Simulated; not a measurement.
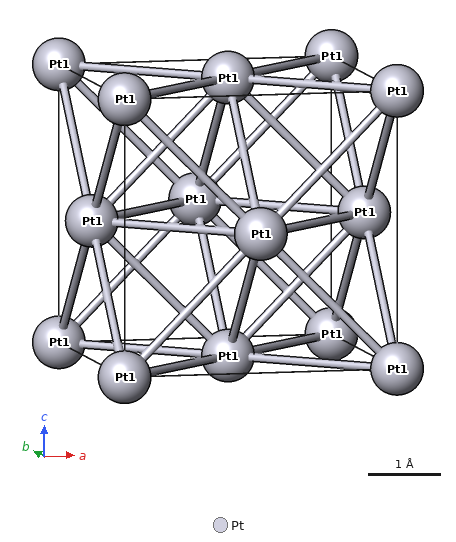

**Figure 1.** The structure (ball-and-stick view of the cell 4 times as large as that of the calculation, set on its symmetry axes, seen slightly off an axis; atoms are numbered from 1 in the order of the input). Near neighbours in the crystal (not all of them lie inside the picture): Pt has 12 Pt at 2.77 Å.

## What a change does: single-point calculation on Pt

System: Pt (Fm-3m, 1 atom in the cell).
Method of the first run: DFT PBE, scalar-relativistic, plane waves, PAW, no spin polarisation.

Text and figures count atoms from 1; the logs count them from 0 in places.

## The input, the first run
```yaml
crystal:
  lattice:
    - [0.0, 1.96, 1.96]
    - [1.96, 0.0, 1.96]
    - [1.96, 1.96, 0.0]
  atoms:
    - { symbol: Pt, position: [0.0, 0.0, 0.0] }
basis:
  ecutwfc: 420
  ecutrho_ratio: 4
kpoints:
  mp_grid: { grid: [8, 8, 8] }
hamiltonian:
  xc: pbe
scf:
  occupations: { method: gaussian, width: 0.05 }
output:
  forces: true
  stress: true
  eigenvalues: true
```

Hardware: 8 threads of an x86-64 CPU, shared host.

## Output, shortened to warnings, some set-up lines, iterations and results (the first run)
```
Basis set: ecut = 420 eV, 283 PW (Γ), exchange–correlation on 40×40×40 points (8 copies of the dense FFT grid, shifted against one another)
Symmetry: 48 space group operations
k-points: 29 of 512
Initial density: superposition of atomic densities (neutral atoms: chi_scale 0, normalization atom), corrected by the library's trained network
[...]
SCF iter   1: F=—  HF=-12522.983836 eV  |F-HF|=—  |Δ(HF+E_count)|=         —  Δρ=4.68e-3  dr2=1.89e-3  ethr=1.77e-3  ⟨swp⟩=5.0  Hψ=2081  notcnv=0
SCF iter   2: F=—  HF=-12522.983529 eV  |F-HF|=—  |Δ(HF+E_count)|=   3.07e-4  Δρ=2.50e-3  dr2=5.11e-4  ethr=1.05e-5  ⟨swp⟩=1.6  Hψ=665  notcnv=0
SCF iter   3: F=—  HF=-12522.983587 eV  |F-HF|=—  |Δ(HF+E_count)|=   5.87e-5  Δρ=2.62e-4  dr2=6.27e-6  ethr=2.84e-6  ⟨swp⟩=2.1  Hψ=519  notcnv=0
SCF iter   4: F=—  HF=-12522.983586 eV  |F-HF|=—  |Δ(HF+E_count)|=   1.33e-6  Δρ=6.60e-5  dr2=3.27e-7  ethr=3.48e-8  ⟨swp⟩=2.0  Hψ=563  notcnv=0
SCF iter   5: F=-12522.983586 eV  HF=-12522.983586 eV  |F-HF|=1.02e-10  |Δ(HF+E_count)|=   1.24e-7  Δρ=8.80e-6  dr2=6.21e-9  ethr=1.82e-9  ⟨swp⟩=2.1  Hψ=512  notcnv=0
SCF iter   6: F=-12522.983586 eV  HF=-12522.983586 eV  |F-HF|=1.16e-10  |Δ(HF+E_count)|=   1.82e-9  Δρ=1.15e-6  dr2=1.90e-10  ethr=3.45e-11  ⟨swp⟩=2.3  Hψ=1201  notcnv=0
SCF 1 converged in 6 iterations: F = -12522.983586 eV  dr2 = 1.90e-10
SCF converged after 6 iterations
Free energy (F): -12522.983586 eV
Harris-Foulkes:  -12522.983586 eV  (|F-HF|=1.16e-10)
Internal energy: -12522.980932 eV  (E = F + TS)
E sigma→0 (E₀):  -12522.982259 eV
Entropy (-TS):   -0.002654 eV (-2.654 meV/atom)
Fermi energy:    23.399156 eV
--- Per-component energies (eV) ---
  E_band       = -128.392252
  E_kinetic    = 638.126057
  E_local      = -1458.053200  (includes V_loc(G=0)·N_el)
  E_nonlocal   = 199.576766
  E_hartree    = 541.848835
  E_xc         = -262.169717
  E_vxc        = -303.378740  (∫ρ·V_xc dr)
  E_paw        = -9453.916275  (= ΣΔE_a)
  E_vpaw       = -288.361605  (= ΣTr[D̂ρ^β])
  E_aug_tail   = 0.000205  (compensation charges beyond the density's cutoff)
  E_ewald      = -2728.393604
  E_smearing   = -0.002654  (= −TS)
  E_closure    = 0.000000  (closes the sum)
  Σ components = -12522.983586   (vs F -12522.983586, Δ=0.00e0)
--- Forces (eV/Å), atoms counted from 1 ---
  atom   1  Pt    -0.00000000    -0.00000000    -0.00000000
  max |Σ_I F_I| component: 9.86e-32 eV/Å
--- Stress (GPa, compression-positive) ---
        9.786098      -0.000000       0.000000
        0.000000       9.786098      -0.000000
        0.000000       0.000000       9.786098
  P = ⅓ Tr σ = 9.7861 GPa (97.861 kbar)
```

The input of the second run differs as follows (lines with − go, lines with + come):
```diff
-    - [0.0, 1.96, 1.96]
-    - [1.96, 0.0, 1.96]
-    - [1.96, 1.96, 0.0]
+    - [0.0, 2.0017291591, 2.0017291591]
+    - [2.0017291591, 0.0, 2.0017291591]
+    - [2.0017291591, 2.0017291591, 0.0]
```

How does the second run compare with the first run?

With the same functional and potentials, the second run lies 6.6 meV per atom lower. The pressure goes from 9.79 to −6.53 GPa. The volume per atom goes from 15.06 to 16.04 Å³. The cell is scaled evenly with the atoms at fixed fractional positions, so −ΔP/Δ ln V estimates the bulk modulus midway between the two volumes: about 260 GPa. The number of SCF iterations is the same. The plane waves at Γ go from 283 to 331.

## Output, shortened to warnings, some set-up lines, iterations and results (the second run)
```
Basis set: ecut = 420 eV, 331 PW (Γ), exchange–correlation on 40×40×40 points (8 copies of the dense FFT grid, shifted against one another)
Symmetry: 48 space group operations
k-points: 29 of 512
Initial density: superposition of atomic densities (neutral atoms: chi_scale 0, normalization atom), corrected by the library's trained network
[...]
SCF iter   1: F=—  HF=-12522.990379 eV  |F-HF|=—  |Δ(HF+E_count)|=         —  Δρ=5.28e-3  dr2=2.77e-3  ethr=1.77e-3  ⟨swp⟩=5.1  Hψ=2045  notcnv=0
SCF iter   2: F=—  HF=-12522.990188 eV  |F-HF|=—  |Δ(HF+E_count)|=   1.91e-4  Δρ=2.64e-3  dr2=5.99e-4  ethr=1.54e-5  ⟨swp⟩=1.9  Hψ=696  notcnv=0
SCF iter   3: F=—  HF=-12522.990215 eV  |F-HF|=—  |Δ(HF+E_count)|=   2.75e-5  Δρ=2.85e-4  dr2=3.57e-6  ethr=3.33e-6  ⟨swp⟩=2.1  Hψ=509  notcnv=0
SCF iter   4: F=—  HF=-12522.990213 eV  |F-HF|=—  |Δ(HF+E_count)|=   1.82e-6  Δρ=3.62e-5  dr2=7.17e-8  ethr=1.99e-8  ⟨swp⟩=2.9  Hψ=690  notcnv=0
SCF iter   5: F=-12522.990213 eV  HF=-12522.990213 eV  |F-HF|=7.57e-10  |Δ(HF+E_count)|=   7.16e-8  Δρ=4.17e-6  dr2=1.97e-9  ethr=3.99e-10  ⟨swp⟩=2.2  Hψ=606  notcnv=0
SCF iter   6: F=-12522.990213 eV  HF=-12522.990213 eV  |F-HF|=0.00e0  |Δ(HF+E_count)|=  1.15e-10  Δρ=3.21e-7  dr2=3.88e-12  ethr=1.09e-11  ⟨swp⟩=2.4  Hψ=1194  notcnv=0
SCF 1 converged in 6 iterations: F = -12522.990213 eV  dr2 = 3.88e-12
SCF converged after 6 iterations
Free energy (F): -12522.990213 eV
Harris-Foulkes:  -12522.990213 eV  (|F-HF|=0.00e0)
Internal energy: -12522.987056 eV  (E = F + TS)
E sigma→0 (E₀):  -12522.988635 eV
Entropy (-TS):   -0.003157 eV (-3.157 meV/atom)
Fermi energy:    21.490073 eV
--- Per-component energies (eV) ---
  E_band       = -157.414086
  E_kinetic    = 635.794588
  E_local      = -1541.209587  (includes V_loc(G=0)·N_el)
  E_nonlocal   = 199.634216
  E_hartree    = 569.254534
  E_xc         = -261.209134
  E_vxc        = -302.070709  (∫ρ·V_xc dr)
  E_paw        = -9453.735904  (= ΣΔE_a)
  E_vpaw       = -288.071859  (= ΣTr[D̂ρ^β])
  E_aug_tail   = 0.000224  (compensation charges beyond the density's cutoff)
  E_ewald      = -2671.515994
  E_smearing   = -0.003157  (= −TS)
  E_closure    = 0.000000  (closes the sum)
  Σ components = -12522.990213   (vs F -12522.990213, Δ=0.00e0)
--- Forces (eV/Å), atoms counted from 1 ---
  atom   1  Pt    -0.00000000     0.00000000    -0.00000000
  max |Σ_I F_I| component: 7.40e-32 eV/Å
--- Stress (GPa, compression-positive) ---
       -6.529616       0.000000      -0.000000
        0.000000      -6.529616       0.000000
        0.000000      -0.000000      -6.529616
  P = ⅓ Tr σ = -6.5296 GPa (-65.296 kbar)
```

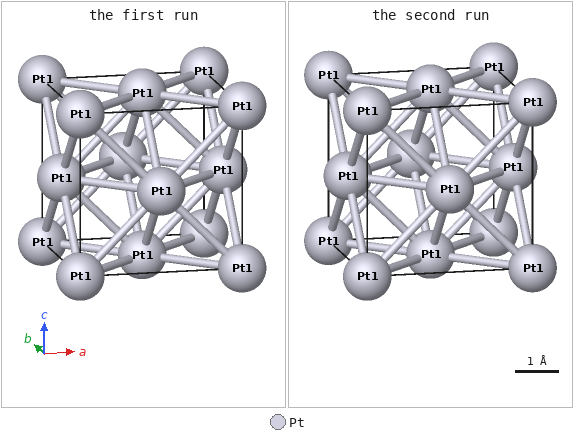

**Figure 2.** The two input geometries at one scale (ball-and-stick view of the cell 4 times as large as that of the calculation, set on its symmetry axes, seen slightly off an axis). No atom moves by more than 0.005 Å relative to the cell. Cell: a = b = c 3.920 → 4.003 Å (+2.1 %). Volume +6.5 %. Among the contacts that change: Pt1–Pt1 2.772 → 2.831 Å.

## The two runs side by side

```csv
quantity,the first run,the second run
outcome,converged,converged
free energy per atom (eV),−12522.9836,−12522.9902
"energy per atom, smearing taken to zero (eV)",−12522.9823,−12522.9886
gap on the mesh (eV),0.00,0.00
pressure (GPa),9.79,−6.53
volume per atom (Å³),15.06,16.04
largest force (eV/Å),0.000,0.000
SCF iterations,6,6
irreducible k-points,29,29
plane waves at Γ,283,331
```

For both runs: Spin–orbit coupling is left out, which matters for Pt. For the first run: The cell is under a pressure of 9.8 GPa at this level, so it is not at its volume of zero pressure. For the second run: The cell is under a tension of 6.5 GPa at this level, so it is not at its volume of zero pressure.

Time and hardware: of two timed runs behind this (PBE single point), the shorter took 0.31 s of wall time and the longer 0.86 s, on 4 threads (processor not recorded). The program was a development build.
